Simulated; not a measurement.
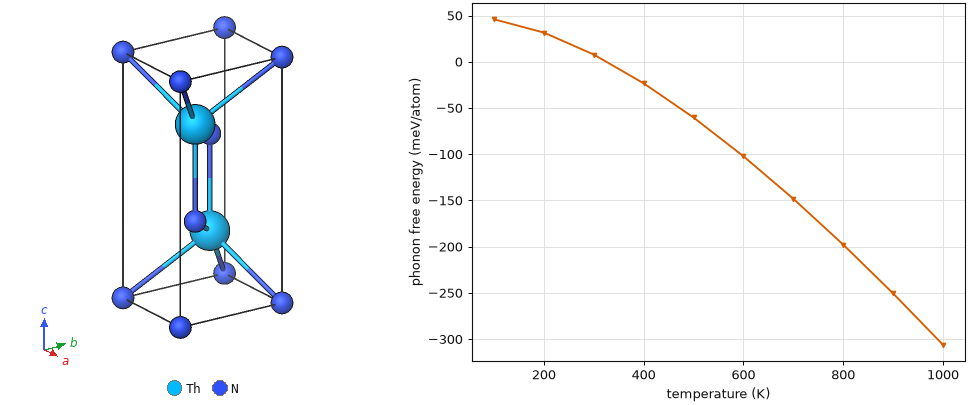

The picture above shows the phonon free energy against temperature for Th₂N₃, space group P-3m1 (No. 164) (cell built by us, not taken from a database). The conventional cell is drawn beside the plot.

The given structure:
```
CELL_PARAMETERS angstrom
3.88108 0.00000 0.00000
-1.94054 3.36111 0.00000
0.00000 0.00000 6.04255
ATOMIC_POSITIONS crystal
Th 0.33333 0.66667 0.24736
Th 0.66667 0.33333 0.75264
N 0.00000 0.00000 0.00000
N 0.33333 0.66667 0.64194
N 0.66667 0.33333 0.35806
```

How it was computed, with an electronic-structure code: plane-wave density functional theory, PAW datasets, Gaussian smearing 0.15 eV: harmonic lattice thermodynamics at fixed volume from displacements in the supercell given; kB is Boltzmann's constant. Level: PBEsol, no spin polarisation.

PAW set soft_2; wave cutoff 420 eV; symmetry use detected; k mesh of unit cell 10×10×6; supercell (2, 2, 2).

From this curve and the settings, what does the calculation give for the phonon entropy and phonon heat capacity at the same points?

The phonon entropy rises from 1.045 kB/atom at temperature 100 K to 6.600 kB/atom at 1000 K. The phonon heat capacity rises from 1.331 kB/atom at temperature 100 K to 2.951 kB/atom at 1000 K.

```tsv
temperature (K)	phonon entropy (kB/atom)	phonon heat capacity (kB/atom)
100	1.045	1.331
200	2.256	2.163
300	3.215	2.544
400	3.974	2.721
500	4.592	2.814
600	5.111	2.868
700	5.556	2.902
800	5.945	2.924
900	6.290	2.940
1000	6.600	2.951
```

Caveats: a metal or a gap under 0.1 eV, low and unstable modes depend on mesh and smearing.

Run time: the PBEsol phonon run behind this took 7.9 min of wall time on 4 threads of Arm Neoverse V2, with a peak memory of 3.8 GiB. Command: `dft run input.yaml --threads 4 --pin off --max-ram 8192MiB --backend cpu --events-out ev --progress --plain --runs-dir out`. The host was shared with other jobs. The program was a development build.
